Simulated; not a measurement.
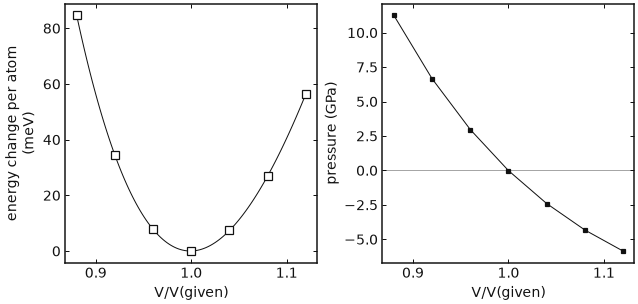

The picture above shows the energy change per atom and pressure against V/V(given) for Se, space group P6_3/mmc (No. 194).

Cell as given: a = 3.808 Å, b = 3.808 Å, c = 7.255 Å, α = 90.00°, β = 90.00°, γ = 120.00°; 4 atoms.

Calculation: plane-wave DFT, scalar-relativistic PAW made under PBE with cores redone for the functional, no dispersion; the given relaxed cell is scaled uniformly, energy at zero smearing counts from the unscaled cell, pressure at the given Fermi-Dirac smearing is positive in compression. Level: PBE, no spin polarisation.

wave cutoff 420 eV; smearing width 0.1 eV; k mesh 11×11×5.

V(given) is 22.78 Å³/atom.

**What equilibrium volume and bulk modulus follow from the curve?**

A third-order Birch–Murnaghan fit gives V0 = 22.76 Å³/atom, B0 = 66.6 GPa and B′ = 4.4.

**Read off the course of the pressure.**

It falls from 11.25 GPa at V/V(given) 0.88 to −5.85 GPa at 1.12, and changes sign near 1.00.

Timing: 7 timed runs behind this (PBE equation of state; inputs of 4 atoms) needed 9.7 to 12 s of wall time each (median 10 s), on one thread of Intel Xeon Platinum 8259CL (Skylake/Cascade Lake). The hosts were shared, and the program was a development build.
